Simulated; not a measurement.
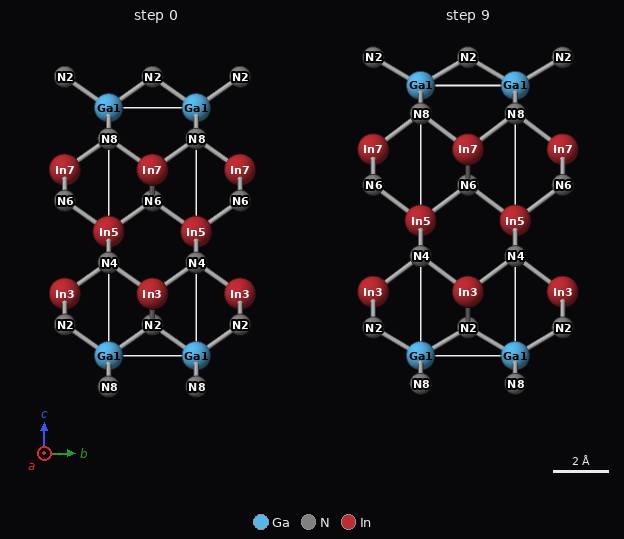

The structure of solid In$_{3}$GaN$_{4}$ (a generated structure, set up in P-4m2) before (left) and after (right) a relaxation, at one scale.

A ball-and-stick model of the cell of the calculation, seen along the a axis.

These are results of DFT, PBE, plane waves, PAW, not measurements.

The input:
```yaml
crystal:
  lattice:
    - [3.2125466225, 0.0, 0.0]
    - [0.0, 3.2125466225, 0.0]
    - [0.0, 0.0, 9.0864540066]
  atoms:
    - { symbol: Ga, position: [0.0, 0.0, 0.0] }
    - { symbol: "N", position: [0.0, 0.5, 0.125] }
    - { symbol: In, position: [0.5, 0.5, 0.25] }
    - { symbol: "N", position: [0.5, 0.0, 0.375] }
    - { symbol: In, position: [0.0, 0.0, 0.5] }
    - { symbol: "N", position: [0.0, 0.5, 0.625] }
    - { symbol: In, position: [0.5, 0.5, 0.75] }
    - { symbol: "N", position: [0.5, 0.0, 0.875] }
kpoints:
  mp_grid: { grid: [8, 8, 4] }
hamiltonian:
  xc: pbe
scf:
  occupations: { method: fermi_dirac, width: 0.02 }
relax:
  f_tol: 0.005
  cell: {}
```

Run as
```bash
dft run input.yaml --threads 4 --pin off --max-ram 6451MiB --backend cpu --events-out ev --progress --plain --runs-dir out
```

**What changed between the two?**

The largest moves relative to the cell, 0.21 Å, are those of N2 and N8. N8 goes along +c. Largest moves by element: N 0.21 Å, In 0.13 Å. Ga stays in place. Cell: a = b 3.213 → 3.471 Å (+8.0 %), c 9.086 → 9.904 Å (+9.0 %). Volume +27.2 %. Among the contacts that change: In7–N8 1.967 → 2.176 Å, In3–N4 1.967 → 2.171 Å, Ga1–N2 1.967 → 2.018 Å. Among the angles between lasting bonds that change: N2–Ga1–N2 109.5° → 118.6°, Ga1–N2–Ga1 109.5° → 118.6°, N2–Ga1–N8 109.5° → 105.1°. The space group stays P-4m2 (No. 115). After 7 accepted moves (9 points after the start) the energy has fallen by 4.489 eV per cell of the calculation. The largest force component goes from 4.1 to 0.0013 eV/Å. The pressure goes from 59.33 to 0.01 GPa. The SCF was repeated twice at an unchanged geometry on a basis and grid sized afresh for the cell, which shifted the energy by 0.172 eV per cell of the calculation at most. The run took 17 s on 4 threads of AMD EPYC 9R45 96-Core Processor (Zen 5), on a shared host, peak memory 0.6 GiB.
